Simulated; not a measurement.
**Geometry relaxation, with input and output: Ni (part 2 of 2)**

Continued. System: Ni (P6₃/mmc, 2 atoms in the cell). Method: DFT, PBE, PAW with the program's default frozen-core files, scalar-relativistic, spin-polarised; cutoff 420 eV, 18×18×10 k-mesh, Fermi–Dirac smearing of 0.1 eV, collinear spins. The structure was built on a prototype by a generator; it need not be a known phase. Its volume is 0.91 times that of the source entry. It belongs to a series of runs on one base structure; here: hcp relaxed under pressure, PAW files.

Geometry of the input (Å; fractional positions):
```
2.4199  0.0000  0.0000
-1.2100  2.0957  0.0000
0.0000  0.0000  3.9203
Ni 0.3333  0.6667  0.2500
Ni 0.6667  0.3333  0.7500
```

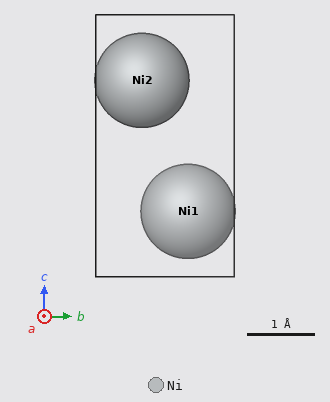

The geometry at step 3 of the log (spheres-only view of the cell of the calculation, along the a axis; atoms are numbered from 1 in the order of the input).

## The program's output, continued
```
SCF iter   1: F=—  HF=-11679.325772 eV  |F-HF|=—  |Δ(HF+E_count)|=         —  Δρ=1.82e-4 (↑1.82e-4 ↓1.40e-4)  dr2=4.39e-7  dr2_m=8.45e-8  M=1.198 μB ∫|m|=1.348 μB  β_m=0.65  ethr=2.01e-9  ⟨swp⟩=4.3  Hψ=75901  notcnv=0
preconditioner: auto → none  [metal: Δε(μ)=0.001 eV  Ē_g=10.857 eV  σ=0.100 eV  W_gap=0.00  n_scr=2 (ndim 8)  ℏωp=37.2 eV  f_vac=0.000  D(μ)=3.58/eV (n_scr^D=66)]
SCF iter   2: F=—  HF=-11679.325803 eV  |F-HF|=—  |Δ(HF+E_count)|=   3.14e-5  Δρ=6.37e-5 (↑6.37e-5 ↓4.89e-5)  dr2=5.28e-8  dr2_m=1.01e-8  M=1.198 μB ∫|m|=1.348 μB  β_m=0.64  ethr=1.22e-9  ⟨swp⟩=1.0  Hψ=10212  notcnv=0
SCF iter   3: F=—  HF=-11679.325808 eV  |F-HF|=—  |Δ(HF+E_count)|=   4.38e-6  Δρ=2.67e-6 (↑1.63e-6 ↓2.67e-6)  dr2=2.55e-10  dr2_m=2.85e-10  M=1.198 μB ∫|m|=1.348 μB  β_m=0.81  ethr=1.47e-10  ⟨swp⟩=1.1  Hψ=10322  notcnv=0
SCF iter   4: F=—  HF=-11679.325808 eV  |F-HF|=—  |Δ(HF+E_count)|=   3.37e-9  Δρ=1.30e-6 (↑6.22e-7 ↓1.30e-6)  dr2=3.83e-10  dr2_m=2.66e-11  M=1.198 μB ∫|m|=1.348 μB  β_m=0.79  ethr=1.00e-12  ⟨swp⟩=2.1  Hψ=17724  notcnv=0
SCF iter   5: F=—  HF=-11679.325808 eV  |F-HF|=—  |Δ(HF+E_count)|=  1.09e-11  Δρ=5.98e-7 (↑5.98e-7 ↓2.72e-7)  dr2=5.79e-11  dr2_m=1.00e-11  M=1.198 μB ∫|m|=1.348 μB  β_m=0.73  ethr=1.00e-12  ⟨swp⟩=2.3  Hψ=17526  notcnv=0
SCF iter   6: F=—  HF=-11679.325808 eV  |F-HF|=—  |Δ(HF+E_count)|=  2.91e-11  Δρ=1.40e-7 (↑1.40e-7 ↓1.34e-7)  dr2=1.66e-13  dr2_m=3.30e-12  M=1.198 μB ∫|m|=1.348 μB  β_m=0.87  ethr=1.00e-12  ⟨swp⟩=1.0  Hψ=10212  notcnv=0
SCF iter   7: F=-11679.325808 eV  HF=-11679.325808 eV  |F-HF|=0.00e0  |Δ(HF+E_count)|=  1.82e-11  Δρ=3.12e-8 (↑1.83e-8 ↓3.12e-8)  dr2=8.30e-14  dr2_m=7.02e-14  M=1.198 μB ∫|m|=1.348 μB  ethr=1.00e-12  ⟨swp⟩=4.1  Hψ=43953  notcnv=0
SCF 6 converged in 7 iterations: F = -11679.325808 eV  dr2 = 8.30e-14
relax step   6: F+E_penalty+E_count = -11679.32580779 eV  Δ(F+E_penalty+E_count) = -1.760e-5 eV  max|allowed force component| = 3.701e-17 eV/Å  Δτ_max = 0.0000 Å  P = +22.996 GPa  Ω = 19.929 Å³  stress off target by 1.24e-2 GPa  SCF on the basis re-selected at this cell (its energy is not comparable with the rows above)  (7 SCF iters)
```

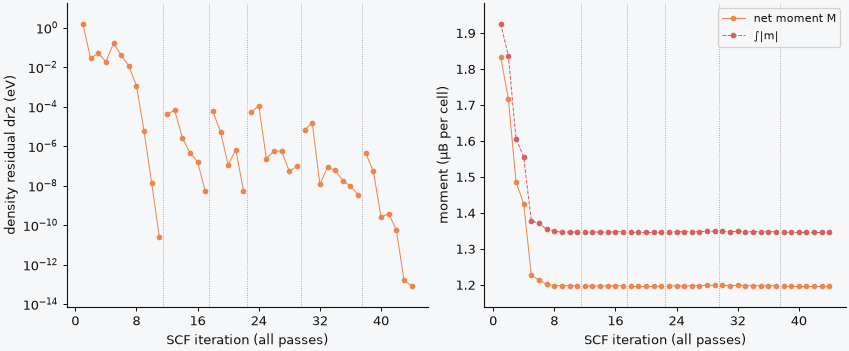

Convergence of the self-consistent field: density residual dr2 and magnetic moment against the SCF iteration. The dotted lines part the SCF passes of the relaxation: geometry steps, rejected trials and re-solves on a re-selected basis. The 6 passes take 5 to 11 iterations each, 44 in all. The net moment goes from 1.8 to 1.2 μB per cell.

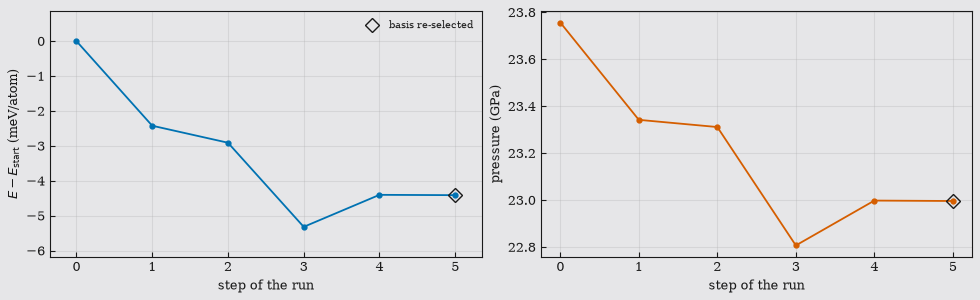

Progress of the relaxation, step by step (the first geometry is step 0 here and step 1 in the log).

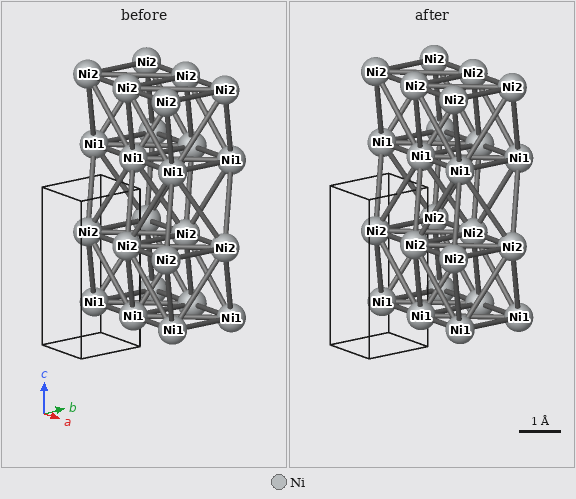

Before (left) and after (right) the relaxation, at one scale (ball-and-stick view of the cell of the calculation, repeated 3 × 2 × 2, seen slightly off an axis). No atom moves by more than 0.005 Å relative to the cell. Cell: a = b 2.420 → 2.412 Å (−0.3 %), c 3.920 → 3.956 Å (+0.9 %). Volume +0.2 %. Among the contacts that change: Ni1–Ni2 2.407 → 2.419 Å, Ni1–Ni1 2.420 → 2.412 Å. The space group stays P6_3/mmc (No. 194). Over 4 geometry steps the energy falls by 4.4 meV per atom. All forces vanish by symmetry, so only the cell relaxes. Pressure: 23.76 GPa at the start and 23.00 GPa at the end. A last SCF at the same geometry on a re-selected plane-wave basis shifts the energy by next to nothing (0.0 meV per atom). (Atoms are counted from 1 in the order of the input.)

```
basis re-selected at this cell: Δ(F+E_penalty+E_count) = -1.760e-5 eV, ΔP = -0.002 GPa vs the last step (what re-selecting the basis moved, of the pressure what is left beyond the Pulay correction that the steps carried, after the strain that the cell walked since its last selection, with what the two solves' SCF thresholds leave and, on support functions, any second-order correction that the steps lacked; it is no measure of the basis error at this ecutwfc). This SCF's stress stands 1.24e-2 GPa from its target on what of the cell is left free (relax.cell.stress_tol is 3.00e-2 GPa) and its largest allowed force component is 3.70e-17 eV/Å (relax.f_tol is 5.00e-3 eV/Å): within both
SCF converged after 7 iterations
Magnetization: 1.1982 μB (18.5991 up, 17.4009 down)
Absolute magnetization: 1.3497 μB (∫|ρ↑−ρ↓|, with the PAW one-centre terms)
Spin contamination: 0.0106 ħ² per cell (⟨S²⟩ above its minimum at these occupations)
Per-site moments (μB) at R_I (Å): [(0.6320823818152632, 0.9948866103161452), (0.6320823818152632, 0.9948866103161452)]
Free energy (F): -11679.325808 eV
Harris-Foulkes:  -11679.325808 eV  (|F-HF|=0.00e0)
Internal energy: -11679.211505 eV  (E = F + TS)
E sigma→0 (E₀):  -11679.268656 eV
Entropy (-TS):   -0.114303 eV (-57.151 meV/atom)
Fermi energy:    20.299998 eV
--- Per-component energies (eV) ---
  E_band       = -499.555994
  E_kinetic    = 568.134158
  E_local      = -6583.241159  (includes V_loc(G=0)·N_el)
  E_nonlocal   = 1270.026429
  E_hartree    = 2757.091455
  E_xc         = -171.440353
  E_vxc        = -221.202976  (∫ρ·V_xc dr)
  E_paw        = -3257.937536  (= ΣΔE_a)
  E_vpaw       = -1047.456788  (= ΣTr[D̂ρ^β])
  E_aug_tail   = 0.001424  (compensation charges beyond the density's cutoff)
  E_ewald      = -6261.845923
  E_smearing   = -0.114303  (= −TS)
  E_closure    = -0.000000  (closes the sum)
  Σ components = -11679.325808   (vs F -11679.325808, Δ=0.00e0)
--- Forces (eV/Å), atoms counted from 1 ---
  atom   1  Ni     0.00000000     0.00000000     0.00000000
  atom   2  Ni     0.00000000    -0.00000000     0.00000000
  max |Σ_I F_I| component: 0.00e0 eV/Å
--- Stress (GPa, compression-positive) ---
       23.000484      -0.000000       0.000000
       -0.000000      23.000484       0.000000
        0.000000       0.000000      22.987628
  P = ⅓ Tr σ = 22.9962 GPa (229.962 kbar)
--- Band table (eV; the first three rows and the last of 444) ---
  k-point 0 ↑: bands = ["-83.5058", "-83.4568", "-44.0077", "-43.7652", "-43.7652", "-43.7235", "-43.7235", "-43.7095", "10.5237", "14.8985", "17.6212", "17.7279", "17.7279", "18.0394", "18.0394", "18.5024", "18.5024", "19.5870", "19.5870", "19.6698", "26.5019", "43.4301", "46.2059"]
  k-point 1 ↑: bands = ["-83.5046", "-83.4580", "-44.0005", "-43.7642", "-43.7642", "-43.7245", "-43.7245", "-43.7169", "10.6278", "14.8572", "17.5945", "17.7048", "17.7048", "18.0135", "18.0135", "18.5608", "18.5608", "19.2826", "19.5803", "19.5803", "27.1182", "43.3909", "45.4828"]
  k-point 2 ↑: bands = ["-83.5011", "-83.4615", "-43.9796", "-43.7612", "-43.7612", "-43.7383", "-43.7275", "-43.7275", "10.9363", "14.6952", "17.5200", "17.6603", "17.6603", "17.9439", "17.9439", "18.4742", "18.7075", "18.7075", "19.5547", "19.5547", "28.6478", "42.8125", "43.8852"]
  k-point 221 ↓: bands = ["-82.6486", "-82.6486", "-43.1908", "-43.1908", "-43.1362", "-43.1362", "-42.9970", "-42.9970", "16.9015", "16.9015", "16.9070", "16.9070", "17.7244", "17.7244", "19.0985", "19.0985", "20.3553", "20.3553", "26.3260", "26.3260", "28.0166", "28.0166", "30.3261"]
--- Relaxed structure (5 steps of the walk, 5 accepted, 1 SCFs on fresh bases) ---
  F+E_penalty+E_count = -11679.32580779 eV   max|allowed force component| = 3.701e-17 eV/Å   (the final SCF, on the basis selected at the relaxed cell)
  cell:  # Å, volume = 19.9287 Å³
    - [2.41184632803914, 3.4407670125903267e-34, 0.0]
    - [-1.20592316401957, 2.088720190106112, 0.0]
    - [0.0, 0.0, 3.9559396068755106]
  atoms:
    - { symbol: Ni, position: [0.3333333333333332, 0.6666666666666664, 0.24999999999999997] }
    - { symbol: Ni, position: [0.6666666666666665, 0.3333333333333332, 0.7499999999999999] }
```

## File rho_z.tsv
```
# z_ang	rho[e/angstrom^3]	rho_spin[e/angstrom^3]
# format = dft-planar-average/11
# lattice	2.411846328	0.000000000	0.000000000
# lattice	-1.205923164	2.088720190	0.000000000
# lattice	0.000000000	0.000000000	3.955939607
# sites	2
# site	28	-0.000000000	1.392480127	0.988984902
# site	28	1.205923164	0.696240063	2.966954705
0.000000	3.313550e-1	-5.422367e-3
0.146516	3.617757e-1	-3.417405e-3
0.293033	4.961929e-1	3.985612e-3
0.439549	8.556619e-1	2.009330e-2
0.586065	1.651560e0	5.277399e-2
0.732581	3.008505e0	1.103544e-1
0.879098	4.427467e0	1.752129e-1
1.025614	4.804731e0	1.932303e-1
1.172130	3.776311e0	1.448623e-1
1.318647	2.269832e0	7.850099e-2
1.465163	1.184079e0	3.366440e-2
1.611679	6.365835e-1	1.060493e-2
1.758195	4.103296e-1	-5.427706e-4
1.904712	3.382002e-1	-4.951903e-3
2.051228	3.382002e-1	-4.951903e-3
2.197744	4.103296e-1	-5.427706e-4
2.344261	6.365835e-1	1.060493e-2
2.490777	1.184079e0	3.366440e-2
2.637293	2.269832e0	7.850099e-2
2.783809	3.776311e0	1.448623e-1
2.930326	4.804731e0	1.932303e-1
3.076842	4.427467e0	1.752129e-1
3.223358	3.008505e0	1.103544e-1
3.369874	1.651560e0	5.277399e-2
3.516391	8.556619e-1	2.009330e-2
3.662907	4.961929e-1	3.985612e-3
3.809423	3.617757e-1	-3.417405e-3
```

## File v_z.tsv
```
# z_ang	v_es[eV]	v_tot_up[eV]	v_tot_dn[eV]
# format = dft-planar-average/11
# xc	pbe
# density_cutoff_ev	1680
# datasets	Ni=:simpson_from_first_knot:soft
# lattice	2.411846328	0.000000000	0.000000000
# lattice	-1.205923164	2.088720190	0.000000000
# lattice	0.000000000	0.000000000	3.955939607
# sites	2
# site	28	-0.000000000	1.392480127	0.988984902
# site	28	1.205923164	0.696240063	2.966954705
0.000000	1.912126e1	8.227763e0	8.037406e0
0.146516	1.811976e1	6.972700e0	6.822362e0
0.293033	1.500950e1	3.174827e0	3.114722e0
0.439549	1.034072e1	-2.439516e0	-2.430174e0
0.586065	5.310345e0	-8.436571e0	-8.403036e0
0.732581	1.065912e0	-1.349239e1	-1.345650e1
0.879098	-1.553978e0	-1.663149e1	-1.659613e1
1.025614	-2.104962e0	-1.729209e1	-1.725622e1
1.172130	-4.814818e-1	-1.534513e1	-1.530985e1
1.318647	3.026422e0	-1.115355e1	-1.111754e1
1.465163	7.795466e0	-5.479026e0	-5.453214e0
1.611679	1.279777e1	5.080754e-1	4.887888e-1
1.758195	1.682065e1	5.375026e0	5.267838e0
1.904712	1.887657e1	7.918290e0	7.738350e0
2.051228	1.887657e1	7.918290e0	7.738350e0
2.197744	1.682065e1	5.375026e0	5.267838e0
2.344261	1.279777e1	5.080754e-1	4.887888e-1
2.490777	7.795466e0	-5.479026e0	-5.453214e0
2.637293	3.026422e0	-1.115355e1	-1.111754e1
2.783809	-4.814818e-1	-1.534513e1	-1.530985e1
2.930326	-2.104962e0	-1.729209e1	-1.725622e1
3.076842	-1.553978e0	-1.663149e1	-1.659613e1
3.223358	1.065912e0	-1.349239e1	-1.345650e1
3.369874	5.310345e0	-8.436571e0	-8.403036e0
3.516391	1.034072e1	-2.439516e0	-2.430174e0
3.662907	1.500950e1	3.174827e0	3.114722e0
3.809423	1.811976e1	6.972700e0	6.822362e0
```

## Trajectory as extended XYZ (Å, eV, eV/Å), 6 frames, from step=1 to step=6
```
2
Lattice="2.4199 0.0000 0.0000 -1.2100 2.0957 0.0000 0.0000 0.0000 3.9203" Properties=species:S:1:pos:R:3:forces:R:3 step=1 energy=-11679.31698 pressure_GPa=23.76
Ni    0.0000    1.3972    0.9801    0.0000   0.0000   0.0000
Ni    1.2100    0.6986    2.9402    0.0000   0.0000   0.0000
2
Lattice="2.4177 0.0000 0.0000 -1.2088 2.0938 0.0000 0.0000 0.0000 3.9327" Properties=species:S:1:pos:R:3:forces:R:3 step=2 energy=-11679.32183 pressure_GPa=23.34
Ni    0.0000    1.3958    0.9832    0.0000   0.0000   0.0000
Ni    1.2088    0.6979    2.9495    0.0000   0.0000   0.0000
2
Lattice="2.4106 0.0000 0.0000 -1.2053 2.0877 0.0000 0.0000 0.0000 3.9558" Properties=species:S:1:pos:R:3:forces:R:3 step=3 energy=-11679.32280 pressure_GPa=23.31
Ni    0.0000    1.3918    0.9890    0.0000   0.0000   0.0000
Ni    1.2053    0.6959    2.9669    0.0000   0.0000   0.0000
2
Lattice="2.4124 0.0000 0.0000 -1.2062 2.0892 0.0000 0.0000 0.0000 3.9567" Properties=species:S:1:pos:R:3:forces:R:3 step=4 energy=-11679.32762 pressure_GPa=22.81
Ni    0.0000    1.3928    0.9892    0.0000   0.0000   0.0000
Ni    1.2062    0.6964    2.9675    0.0000   0.0000   0.0000
2
Lattice="2.4118 0.0000 0.0000 -1.2059 2.0887 0.0000 0.0000 0.0000 3.9559" Properties=species:S:1:pos:R:3:forces:R:3 step=5 energy=-11679.32579 pressure_GPa=23.00
Ni    0.0000    1.3925    0.9890    0.0000   0.0000   0.0000
Ni    1.2059    0.6962    2.9670    0.0000   0.0000   0.0000
2
Lattice="2.4118 0.0000 0.0000 -1.2059 2.0887 0.0000 0.0000 0.0000 3.9559" Properties=species:S:1:pos:R:3:forces:R:3 step=6 energy=-11679.32581 pressure_GPa=23.00
Ni    0.0000    1.3925    0.9890    0.0000   0.0000   0.0000
Ni    1.2059    0.6962    2.9670    0.0000   0.0000   0.0000
```

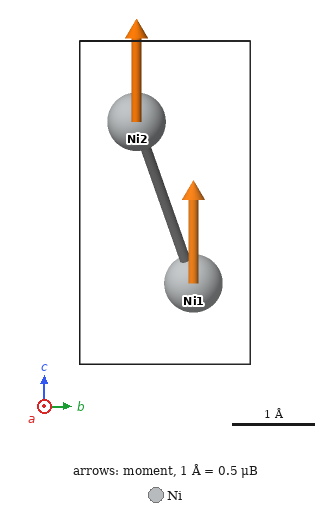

Magnetic moments of the sites as orange arrows (ball-and-stick view of the cell of the calculation, along the a axis; atoms are numbered from 1 in the order of the input); small moments hardly show. The run is collinear, so the axis drawn is arbitrary. Site moments: Ni1, Ni2 (0.63 μB). They are counted near the atoms and needn't add up to the moment of the cell.

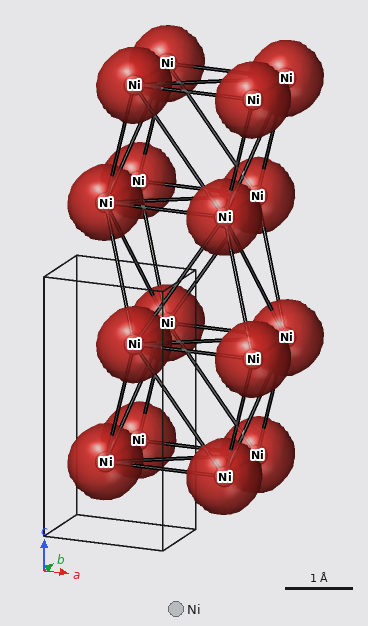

Isosurface of the spin density at +0.2 e/Å³ (red), seen slightly off an axis. Sticks mark near contacts. The outline is the cell set on symmetry axes. The cell of the calculation (2 atoms) carries 1.2 μB net. The plotted fields are those of the smooth pseudo-waves, so they aren't physical inside the PAW spheres.

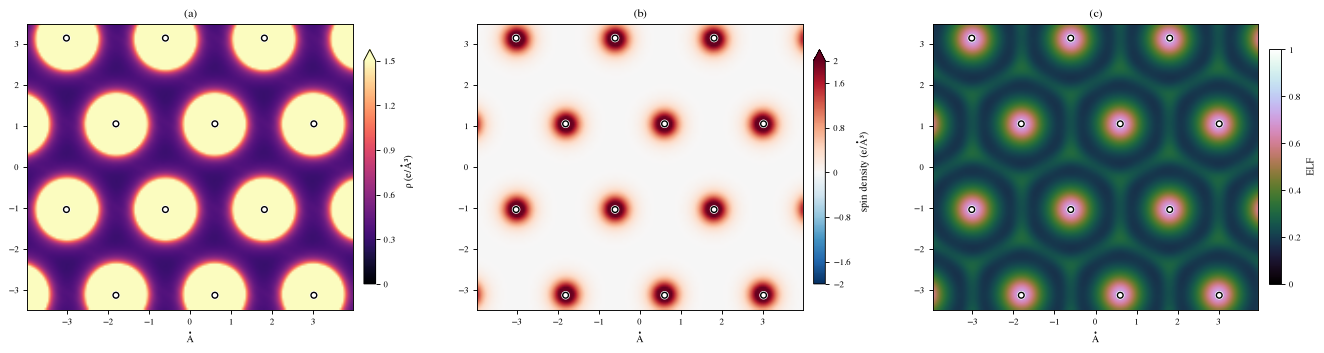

(a) valence electron density; (b) spin density (up minus down); (c) electron localisation function on the (001) plane of the conventional cell. Circles mark the nuclei in the plane (Ni). The section cuts through Ni sites. Ni–Ni (2.41 Å): ρ at the midpoint is about 0.38 e/Å³; the ELF is about 0.25 at the midpoint (no localised pair between them). Away from the nuclei the density in this plane falls to 0.29 e/Å³ at its lowest. The strong features right at Ni lie inside the PAW spheres (semicore, d or f shells) and say nothing about bonding. The cell of the calculation (2 atoms) carries 1.2 μB net.

Run time: the run behind this (2 atoms in its input) took 49 s on 2 threads of Arm Neoverse V1, with a peak memory of 0.45 GiB. The command was `dft run input.yaml --threads 2 --pin off --max-ram 7168MiB --backend cpu --events-out ev --progress --plain --runs-dir out`. The host was shared, so the time is rough. The program was a development build.
